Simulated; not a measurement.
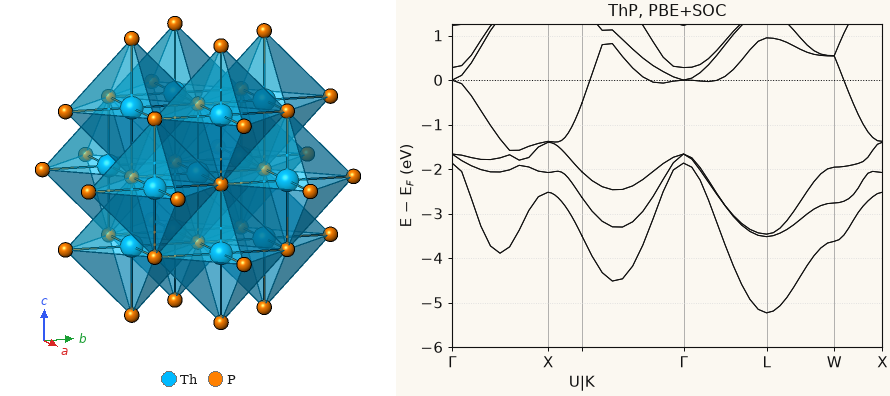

Band structure, beside the structure. Energies are counted from the Fermi level.

System: ThP, space group Fm-3m, 2 atoms in the cell, rocksalt type.

```cif
data_structure
_symmetry_space_group_name_H-M 'P 1'
_symmetry_Int_Tables_number 1
_cell_length_a 4.1390
_cell_length_b 4.1390
_cell_length_c 4.1390
_cell_angle_alpha 60.000
_cell_angle_beta 60.000
_cell_angle_gamma 60.000
_cell_volume 50.14
loop_
_atom_site_label
_atom_site_type_symbol
_atom_site_fract_x
_atom_site_fract_y
_atom_site_fract_z
_atom_site_occupancy
Th1 Th 0.50000 0.50000 0.50000 1
P1 P 0.00000 0.00000 0.00000 1
```

Method: DFT PBE, spin-orbit coupling, plane waves, PAW, 10×10×10 k mesh, Gaussian smearing of 0.05 eV.

Metal, semiconductor or insulator?

Answer. A metal: bands cross the Fermi level along this path.

Which levels at W lie nearest to the Fermi level?

Answer. At W the nearest levels lie 1.96 eV below and 0.54 eV above the Fermi level.

Run time: a run of the calculation behind this (2 atoms in its input, 2 SCF iterations) took 38 s on 4 threads of Arm Neoverse N1, with a peak memory of 0.66 GiB. The host was shared, and the program was a development build.
